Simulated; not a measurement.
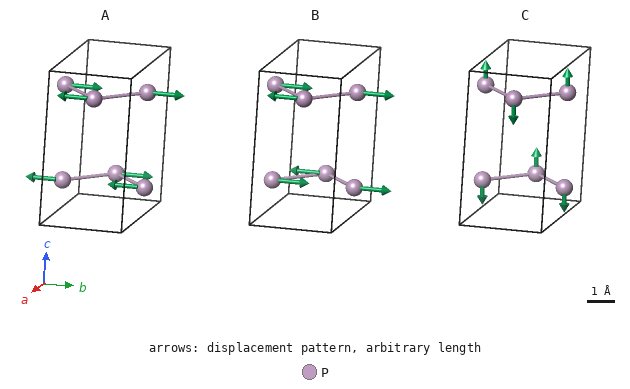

Modes of crystalline P (a generated structure), space group P2/m (No. 10), at the zone centre. Displacements are drawn as green arrows; their common scale and sign are arbitrary. The picture is a ball-and-stick view of the cell of the calculation, seen slightly off an axis.

All numbers below come from DFT PBE, scalar-relativistic, plane waves, PAW.

Frequencies are those without the non-analytic (LO–TO) term.

### Which are infrared-active and which Raman-active?

A is B_g, Raman-active by symmetry (421 cm⁻¹). B is A_u, infrared-active by symmetry (412 cm⁻¹). C is A_g, Raman-active by symmetry (420 cm⁻¹). The crystal has a centre of inversion, so no mode is both.

Time and hardware: the PBE phonon run behind this took 13 min of wall time on one thread of Arm Neoverse V1, with a peak memory of 1.5 GiB. The host was shared, so the time is rough. The program was a development build.
